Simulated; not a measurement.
**Molecular dynamics, with input and output: HgS (part 2 of 2)**

Continued. System: HgS (F-43m, 16 atoms in the cell). Method: DFT, PBEsol, plane waves, PAW, no spin polarisation; cutoff 420 eV, 2×2×2 k-mesh, Fermi–Dirac smearing of 0.039 eV. The structure was built on a prototype by a generator. The geometry comes from this level: r2SCAN. It belongs to a series of runs on one base structure; here: NVT, Nosé–Hoover thermostat at 450 K.

Geometry of the input (Å; fractional positions):
```
0.0000  5.9304  5.9304
5.9304  0.0000  5.9304
5.9304  5.9304  0.0000
Hg 0.0000  0.0000  0.0000
S  0.1250  0.1250  0.1250
Hg 0.0000  -0.0000  0.5000
S  0.1250  0.1250  0.6250
Hg 0.0000  0.5000  -0.0000
S  0.1250  0.6250  0.1250
Hg 0.0000  0.5000  0.5000
S  0.1250  0.6250  0.6250
Hg 0.5000  0.0000  -0.0000
S  0.6250  0.1250  0.1250
Hg 0.5000  -0.0000  0.5000
S  0.6250  0.1250  0.6250
Hg 0.5000  0.5000  -0.0000
S  0.6250  0.6250  0.1250
Hg 0.5000  0.5000  0.5000
S  0.6250  0.6250  0.6250
```

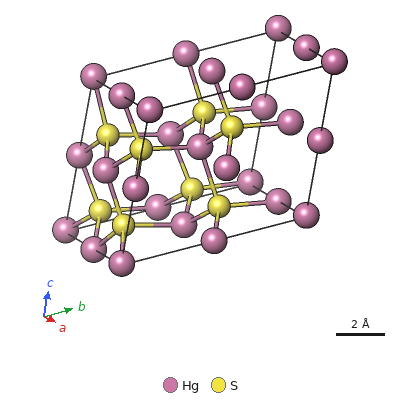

**Figure 1.** The geometry at step 15 of the log (ball-and-stick view of the cell of the calculation, seen slightly off an axis).

```
SCF converged after 6 iterations
Free energy (F): -116425.373103 eV
Harris-Foulkes:  -116425.373103 eV  (|F-HF|=3.62e-9)
Internal energy: -116425.354716 eV  (E = F + TS)
E sigma→0 (E₀):  -116425.363910 eV
Entropy (-TS):   -0.018386 eV (-1.149 meV/atom)
Fermi energy:    7.588923 eV
--- Per-component energies (eV) ---
  E_band       = -4074.097490
  E_kinetic    = 5665.354432
  E_local      = -27938.929185  (includes V_loc(G=0)·N_el)
  E_nonlocal   = 844.971349
  E_hartree    = 11854.765498
  E_xc         = -2508.826164
  E_vxc        = -2777.150834  (∫ρ·V_xc dr)
  E_paw        = -83074.941650  (= ΣΔE_a)
  E_vpaw       = -3577.881041  (= ΣTr[D̂ρ^β])
  E_aug_tail   = 0.007198  (compensation charges beyond the density's cutoff)
  E_ewald      = -21270.880999
  E_core_change = 3.124805  (= ΣΔE_core)
  E_smearing   = -0.018386  (= −TS)
  E_closure    = -0.000000  (closes the sum)
  Σ components = -116425.373103   (vs F -116425.373103, Δ=0.00e0)
--- Forces (eV/Å), atoms counted from 1 ---
  atom   1  Hg    -0.29558133     0.03421348     0.08376538
  atom   2  S      0.01809708     0.23805058     0.18623305
  atom   3  Hg     0.04882757     0.46511314    -0.01734901
  atom   4  S     -0.64887642    -0.38277839    -0.02656771
  atom   5  Hg    -0.38058226    -0.27720040    -0.04339512
  atom   6  S     -0.09430321     0.32191858     0.75547292
  atom   7  Hg     0.12061230     0.60892751    -0.09478604
  atom   8  S      0.16401581     0.07297856     0.30410030
  atom   9  Hg    -0.12745413     0.06490546     0.12523398
  atom  10  S      0.04520533    -0.36268386    -0.72586032
  atom  11  Hg    -0.25981704    -0.23287612    -0.31830326
  atom  12  S      0.32589933     0.77509761    -0.21853094
  atom  13  Hg     0.27341774    -0.04254921     0.15252863
  atom  14  S     -0.12467847    -0.62498937     0.07010003
  atom  15  Hg     0.30686311    -0.21395284    -0.14720190
  atom  16  S      0.62835425    -0.44417784    -0.08544698
  max |Σ_I F_I| component: 6.98e-6 eV/Å
--- MD trajectory: 30 steps, t = 0.0 → 90.0 fs ---
  final state: T = 329.8 K   F+E_penalty+E_count = -116425.37310277 eV   E_kin = 0.639465 eV
  conserved energy: peak-to-peak 2.143e-3 eV (1.339e-4 eV/atom) over 90.0 fs
```

### File md.tsv
```
# step	time_fs	lagrangian_ev	e_kin_ev	conserved_ev	temperature_k	n_scf	instantaneous_pressure_gpa	pulay_correction_pressure_gpa	volume_ang3	basis_selection	selection_volumetric_strain	selection_max_deviatoric_strain	pulay_correction_read	pulay_correction_kernel_widenings	a_ang	b_ang	c_ang	alpha_deg	beta_deg	gamma_deg	quantum_kinetic_energy_ev	gyration_radius_ang	target_temperature_k	e_deformation_potential
0	0.000000	-1.1642576688e5	8.7250499279e-1	-1.1642489437e5	450.0000	7	nan	nan	nan	nan	nan	nan	nan	nan	nan	nan	nan	nan	nan	nan	nan	nan	nan	0.0000000000e0
1	3.000000	-1.1642575777e5	8.6344301128e-1	-1.1642489433e5	445.3262	7	nan	nan	nan	nan	nan	nan	nan	nan	nan	nan	nan	nan	nan	nan	nan	nan	nan	0.0000000000e0
2	6.000000	-1.1642573114e5	8.3695940770e-1	-1.1642489420e5	431.6671	7	nan	nan	nan	nan	nan	nan	nan	nan	nan	nan	nan	nan	nan	nan	nan	nan	nan	0.0000000000e0
3	9.000000	-1.1642568899e5	7.9508824637e-1	-1.1642489401e5	410.0718	6	nan	nan	nan	nan	nan	nan	nan	nan	nan	nan	nan	nan	nan	nan	nan	nan	nan	0.0000000000e0
4	12.000000	-1.1642563447e5	7.4102859463e-1	-1.1642489375e5	382.1902	6	nan	nan	nan	nan	nan	nan	nan	nan	nan	nan	nan	nan	nan	nan	nan	nan	nan	0.0000000000e0
5	15.000000	-1.1642557167e5	6.7891304947e-1	-1.1642489345e5	350.1537	4	nan	nan	nan	nan	nan	nan	nan	nan	nan	nan	nan	nan	nan	nan	nan	nan	nan	0.0000000000e0
6	18.000000	-1.1642550534e5	6.1349539445e-1	-1.1642489314e5	316.4142	3	nan	nan	nan	nan	nan	nan	nan	nan	nan	nan	nan	nan	nan	nan	nan	nan	nan	0.0000000000e0
7	21.000000	-1.1642544045e5	5.4976956931e-1	-1.1642489283e5	283.5472	3	nan	nan	nan	nan	nan	nan	nan	nan	nan	nan	nan	nan	nan	nan	nan	nan	nan	0.0000000000e0
8	24.000000	-1.1642538183e5	4.9254344756e-1	-1.1642489257e5	254.0324	3	nan	nan	nan	nan	nan	nan	nan	nan	nan	nan	nan	nan	nan	nan	nan	nan	nan	0.0000000000e0
9	27.000000	-1.1642533371e5	4.4600523716e-1	-1.1642489237e5	230.0300	3	nan	nan	nan	nan	nan	nan	nan	nan	nan	nan	nan	nan	nan	nan	nan	nan	nan	0.0000000000e0
10	30.000000	-1.1642529926e5	4.1333181835e-1	-1.1642489225e5	213.1785	6	nan	nan	nan	nan	nan	nan	nan	nan	nan	nan	nan	nan	nan	nan	nan	nan	nan	0.0000000000e0
11	33.000000	-1.1642528035e5	3.9639438205e-1	-1.1642489223e5	204.4429	4	nan	nan	nan	nan	nan	nan	nan	nan	nan	nan	nan	nan	nan	nan	nan	nan	nan	0.0000000000e0
12	36.000000	-1.1642527731e5	3.9560872020e-1	-1.1642489230e5	204.0377	3	nan	nan	nan	nan	nan	nan	nan	nan	nan	nan	nan	nan	nan	nan	nan	nan	nan	0.0000000000e0
13	39.000000	-1.1642528902e5	4.0995593345e-1	-1.1642489246e5	211.4374	3	nan	nan	nan	nan	nan	nan	nan	nan	nan	nan	nan	nan	nan	nan	nan	nan	nan	0.0000000000e0
14	42.000000	-1.1642531308e5	4.3717196875e-1	-1.1642489267e5	225.4742	3	nan	nan	nan	nan	nan	nan	nan	nan	nan	nan	nan	nan	nan	nan	nan	nan	nan	0.0000000000e0
15	45.000000	-1.1642534614e5	4.7407263118e-1	-1.1642489291e5	244.5060	3	nan	nan	nan	nan	nan	nan	nan	nan	nan	nan	nan	nan	nan	nan	nan	nan	nan	0.0000000000e0
16	48.000000	-1.1642538437e5	5.1695596757e-1	-1.1642489315e5	266.6233	3	nan	nan	nan	nan	nan	nan	nan	nan	nan	nan	nan	nan	nan	nan	nan	nan	nan	0.0000000000e0
17	51.000000	-1.1642542387e5	5.6201962289e-1	-1.1642489337e5	289.8652	3	nan	nan	nan	nan	nan	nan	nan	nan	nan	nan	nan	nan	nan	nan	nan	nan	nan	0.0000000000e0
18	54.000000	-1.1642546105e5	6.0573529170e-1	-1.1642489354e5	312.4118	3	nan	nan	nan	nan	nan	nan	nan	nan	nan	nan	nan	nan	nan	nan	nan	nan	nan	0.0000000000e0
19	57.000000	-1.1642549297e5	6.4513786735e-1	-1.1642489366e5	332.7340	3	nan	nan	nan	nan	nan	nan	nan	nan	nan	nan	nan	nan	nan	nan	nan	nan	nan	0.0000000000e0
20	60.000000	-1.1642551747e5	6.7800952069e-1	-1.1642489372e5	349.6877	6	nan	nan	nan	nan	nan	nan	nan	nan	nan	nan	nan	nan	nan	nan	nan	nan	nan	0.0000000000e0
21	63.000000	-1.1642553327e5	7.0295638677e-1	-1.1642489373e5	362.5542	4	nan	nan	nan	nan	nan	nan	nan	nan	nan	nan	nan	nan	nan	nan	nan	nan	nan	0.0000000000e0
22	66.000000	-1.1642553990e5	7.1938890124e-1	-1.1642489369e5	371.0294	3	nan	nan	nan	nan	nan	nan	nan	nan	nan	nan	nan	nan	nan	nan	nan	nan	nan	0.0000000000e0
23	69.000000	-1.1642553764e5	7.2742687697e-1	-1.1642489362e5	375.1750	3	nan	nan	nan	nan	nan	nan	nan	nan	nan	nan	nan	nan	nan	nan	nan	nan	nan	0.0000000000e0
24	72.000000	-1.1642552731e5	7.2775735460e-1	-1.1642489353e5	375.3455	3	nan	nan	nan	nan	nan	nan	nan	nan	nan	nan	nan	nan	nan	nan	nan	nan	nan	0.0000000000e0
25	75.000000	-1.1642551013e5	7.2147054272e-1	-1.1642489342e5	372.1030	3	nan	nan	nan	nan	nan	nan	nan	nan	nan	nan	nan	nan	nan	nan	nan	nan	nan	0.0000000000e0
26	78.000000	-1.1642548753e5	7.0989915148e-1	-1.1642489331e5	366.1350	3	nan	nan	nan	nan	nan	nan	nan	nan	nan	nan	nan	nan	nan	nan	nan	nan	nan	0.0000000000e0
27	81.000000	-1.1642546106e5	6.9448334018e-1	-1.1642489321e5	358.1842	3	nan	nan	nan	nan	nan	nan	nan	nan	nan	nan	nan	nan	nan	nan	nan	nan	nan	0.0000000000e0
28	84.000000	-1.1642543221e5	6.7667475691e-1	-1.1642489311e5	348.9993	3	nan	nan	nan	nan	nan	nan	nan	nan	nan	nan	nan	nan	nan	nan	nan	nan	nan	0.0000000000e0
29	87.000000	-1.1642540243e5	6.5788390013e-1	-1.1642489302e5	339.3078	3	nan	nan	nan	nan	nan	nan	nan	nan	nan	nan	nan	nan	nan	nan	nan	nan	nan	0.0000000000e0
30	90.000000	-1.1642537310e5	6.3946486772e-1	-1.1642489293e5	329.8081	6	nan	nan	nan	nan	nan	nan	nan	nan	nan	nan	nan	nan	nan	nan	nan	nan	nan	0.0000000000e0
```

### Trajectory as extended XYZ (Å, eV, eV/Å), 7 of the 31 frames kept, from step=0 to step=30
```
16
Lattice="0.0000 5.9304 5.9304 5.9304 0.0000 5.9304 5.9304 5.9304 0.0000" Properties=species:S:1:pos:R:3:forces:R:3 step=0 time_fs=0.0 energy=-116425.76688 temperature=450.0
Hg    0.0000    0.0000    0.0000    0.0000   0.0000   0.0000
S     1.4826    1.4826    1.4826    0.0000   0.0000   0.0000
Hg    2.9652    2.9652    0.0000    0.0000   0.0000   0.0000
S     4.4478    4.4478    1.4826    0.0000   0.0000   0.0000
Hg    2.9652    0.0000    2.9652    0.0000   0.0000   0.0000
S     4.4478    1.4826    4.4478    0.0000   0.0000   0.0000
Hg    5.9304    2.9652    2.9652    0.0000   0.0000   0.0000
S     7.4130    4.4478    4.4478    0.0000   0.0000   0.0000
Hg    0.0000    2.9652    2.9652    0.0000   0.0000   0.0000
S     1.4826    4.4478    4.4478    0.0000   0.0000   0.0000
Hg    2.9652    5.9304    2.9652    0.0000   0.0000   0.0000
S     4.4478    7.4130    4.4478    0.0000   0.0000   0.0000
Hg    2.9652    2.9652    5.9304    0.0000   0.0000   0.0000
S     4.4478    4.4478    7.4130    0.0000   0.0000   0.0000
Hg    5.9304    5.9304    5.9304    0.0000   0.0000   0.0000
S     7.4130    7.4130    7.4130    0.0000   0.0000   0.0000
16
Lattice="0.0000 5.9304 5.9304 5.9304 0.0000 5.9304 5.9304 5.9304 0.0000" Properties=species:S:1:pos:R:3:forces:R:3 step=5 time_fs=15.0 energy=-116425.57167 temperature=350.2
Hg    0.0272    0.0242    0.0037    0.0652  -0.0995   0.0715
S     1.4975    1.5218    1.5350    0.0145  -0.2413  -0.2202
Hg    2.9728    2.9519    0.0028   -0.2193  -0.0149  -0.0861
S     4.3484    4.4831    1.4309    0.7035   0.0032   0.2744
Hg    2.9789   -0.0229    2.9580   -0.0022   0.0177   0.1431
S     4.4164    1.5305    4.5392    0.1838  -0.3735  -0.5857
Hg    5.8872    2.9304    2.9706   -0.0364   0.1791  -0.0720
S     7.3744    4.4602    4.4847    0.0713  -0.1522  -0.3001
Hg   -0.0054    2.9598    2.9842    0.1462   0.1966  -0.1800
S     1.4903    4.4888    4.3703   -0.0258   0.0424   0.5131
Hg    2.9723    5.9498    2.9464    0.1510   0.2018   0.1287
S     4.5010    7.5229    4.4584   -0.3892  -0.7075   0.1526
Hg    2.9580    2.9641    5.9156   -0.3404   0.2544   0.0415
S     4.4037    4.3837    7.4338    0.1893   0.5167  -0.0847
Hg    5.9505    5.9255    5.9261   -0.1971   0.0488   0.1625
S     7.4242    7.4333    7.4183   -0.3143   0.1283   0.0412
16
Lattice="0.0000 5.9304 5.9304 5.9304 0.0000 5.9304 5.9304 5.9304 0.0000" Properties=species:S:1:pos:R:3:forces:R:3 step=10 time_fs=30.0 energy=-116425.29926 temperature=213.2
Hg    0.0552    0.0475    0.0081    0.0770  -0.1572   0.1121
S     1.5132    1.5456    1.5732    0.0105  -0.3323  -0.3179
Hg    2.9782    2.9384    0.0048   -0.3826   0.0288  -0.0982
S     4.2944    4.5187    1.3967    1.0321   0.0172   0.3648
Hg    2.9926   -0.0456    2.9523   -0.0691   0.0376   0.2480
S     4.3973    1.5538    4.5925    0.3354  -0.6191  -0.9074
Hg    5.8436    2.8975    2.9753   -0.0339   0.2935  -0.0848
S     7.3408    4.4625    4.5022    0.1799  -0.2656  -0.4631
Hg   -0.0092    2.9564    3.0013    0.2829   0.3648  -0.3390
S     1.4961    4.5324    4.3261   -0.0773  -0.0019   0.7710
Hg    2.9809    5.9713    2.9288    0.2002   0.3176   0.1657
S     4.5290    7.5868    4.4791   -0.5758  -1.1096   0.2492
Hg    2.9473    2.9657    5.9013   -0.5854   0.4613   0.1170
S     4.3721    4.3525    7.4492    0.3266   0.6943  -0.1249
Hg    5.9687    5.9213    5.9236   -0.2932   0.1289   0.2744
S     7.4152    7.4618    7.4262   -0.4272   0.1420   0.0332
16
Lattice="0.0000 5.9304 5.9304 5.9304 0.0000 5.9304 5.9304 5.9304 0.0000" Properties=species:S:1:pos:R:3:forces:R:3 step=15 time_fs=45.0 energy=-116425.34614 temperature=244.5
Hg    0.0843    0.0693    0.0138    0.0564  -0.1561   0.1515
S     1.5295    1.5480    1.5911   -0.0637  -0.2408  -0.2503
Hg    2.9795    2.9252    0.0059   -0.4198   0.2279   0.0075
S     4.3076    4.5552    1.3862    0.8768  -0.0974   0.3143
Hg    3.0057   -0.0682    2.9492   -0.1804   0.0815   0.3448
S     4.3986    1.5373    4.5876    0.1215  -0.5068  -0.7009
Hg    5.7991    2.8674    2.9792   -0.0297   0.4358  -0.0965
S     7.3188    4.4475    4.4896    0.2443  -0.2371  -0.3795
Hg   -0.0102    2.9569    3.0151    0.2215   0.3423  -0.2683
S     1.4970    4.5758    4.3319   -0.0709  -0.1430   0.6521
Hg    2.9917    5.9965    2.9128    0.1537   0.3112   0.1433
S     4.5204    7.5787    4.5148   -0.3780  -1.0001  -0.0147
Hg    2.9303    2.9721    5.8880   -0.4954   0.4289   0.0924
S     4.3623    4.3661    7.4558    0.4439   0.4531  -0.2205
Hg    5.9840    5.9182    5.9239   -0.2532   0.1052   0.2920
S     7.3787    7.4993    7.4359   -0.2269  -0.0046  -0.0671
16
Lattice="0.0000 5.9304 5.9304 5.9304 0.0000 5.9304 5.9304 5.9304 0.0000" Properties=species:S:1:pos:R:3:forces:R:3 step=20 time_fs=60.0 energy=-116425.51747 temperature=349.7
Hg    0.1147    0.0900    0.0213   -0.0191  -0.0778   0.1927
S     1.5417    1.5345    1.5929   -0.1454  -0.0404  -0.0774
Hg    2.9764    2.9143    0.0070   -0.3220   0.4556   0.0977
S     4.3792    4.5855    1.3969    0.3651  -0.2809   0.2370
Hg    3.0170   -0.0904    2.9498   -0.3064   0.0929   0.3902
S     4.4074    1.4867    4.5364   -0.2671  -0.2015  -0.1268
Hg    5.7533    2.8414    2.9821   -0.0234   0.6245  -0.1220
S     7.3127    4.4166    4.4518    0.2477  -0.0834  -0.1033
Hg   -0.0088    2.9610    3.0264    0.0536   0.2151  -0.0715
S     1.4937    4.6101    4.3807    0.0348  -0.3307   0.1990
Hg    3.0044    6.0256    2.8979    0.0464   0.1840   0.0740
S     4.4863    7.5038    4.5498   -0.0472  -0.4959  -0.3963
Hg    2.9077    2.9833    5.8754   -0.2066   0.2498   0.0355
S     4.3824    4.4097    7.4475    0.4854  -0.0195  -0.3142
Hg    5.9970    5.9162    5.9274   -0.0902  -0.0393   0.2083
S     7.3271    7.5369    7.4409    0.1944  -0.2526  -0.2229
16
Lattice="0.0000 5.9304 5.9304 5.9304 0.0000 5.9304 5.9304 5.9304 0.0000" Properties=species:S:1:pos:R:3:forces:R:3 step=25 time_fs=75.0 energy=-116425.51013 temperature=372.1
Hg    0.1458    0.1106    0.0311   -0.1638   0.0348   0.1870
S     1.5449    1.5177    1.5893   -0.1244   0.1552   0.0953
Hg    2.9698    2.9078    0.0092   -0.1297   0.5306   0.0646
S     4.4780    4.5977    1.4243   -0.2333  -0.4064   0.1535
Hg    3.0254   -0.1125    2.9545   -0.3840  -0.0383   0.2623
S     4.3996    1.4201    4.4747   -0.3838   0.0711   0.4434
Hg    5.7057    2.8214    2.9837    0.0194   0.7389  -0.1362
S     7.3234    4.3788    4.4056    0.2268   0.0517   0.1697
Hg   -0.0068    2.9676    3.0372   -0.0643   0.1192   0.0648
S     1.4926    4.6230    4.4443    0.1310  -0.4641  -0.3619
Hg    3.0181    6.0576    2.8833   -0.0877  -0.0125  -0.0742
S     4.4469    7.3932    4.5603    0.1523   0.1775  -0.4881
Hg    2.8820    2.9976    5.8628    0.0536   0.0922   0.0566
S     4.4353    4.4540    7.4183    0.3034  -0.4236  -0.2248
Hg    6.0095    5.9136    5.9332    0.1257  -0.1820   0.0609
S     7.2867    7.5586    7.4313    0.5587  -0.4442  -0.2731
16
Lattice="0.0000 5.9304 5.9304 5.9304 0.0000 5.9304 5.9304 5.9304 0.0000" Properties=species:S:1:pos:R:3:forces:R:3 step=30 time_fs=90.0 energy=-116425.37310 temperature=329.8
Hg    0.1762    0.1322    0.0433   -0.2956   0.0342   0.0838
S     1.5403    1.5104    1.5917    0.0181   0.2381   0.1862
Hg    2.9614    2.9069    0.0120    0.0488   0.4651  -0.0173
S     4.5656    4.5832    1.4628   -0.6489  -0.3828  -0.0266
Hg    3.0300   -0.1359    2.9622   -0.3806  -0.2772  -0.0434
S     4.3675    1.3558    4.4397   -0.0943   0.3219   0.7555
Hg    5.6566    2.8086    2.9839    0.1206   0.6089  -0.0948
S     7.3499    4.3425    4.3684    0.1640   0.0730   0.3041
Hg   -0.0053    2.9759    3.0490   -0.1275   0.0649   0.1252
S     1.4994    4.6058    4.4865    0.0452  -0.3627  -0.7259
Hg    3.0312    6.0906    2.8673   -0.2598  -0.2329  -0.3183
S     4.4163    7.2900    4.5396    0.3259   0.7751  -0.2185
Hg    2.8558    3.0135    5.8504    0.2734  -0.0425   0.1525
S     4.5098    4.4720    7.3737   -0.1247  -0.6250   0.0701
Hg    6.0238    5.9091    5.9399    0.3069  -0.2140  -0.1472
S     7.2816    7.5517    7.4038    0.6284  -0.4442  -0.0854
```

Cost: the PBEsol dynamics run behind this (16 atoms in its input) took 3.6 min of wall time on 4 threads of Arm Neoverse N1, with a peak memory of 1.5 GiB. Launch command: `dft run input.yaml --threads 4 --pin off --max-ram 3686MiB --backend cpu --events-out ev --progress --plain --runs-dir out`. The host was shared, and the program was a development build.
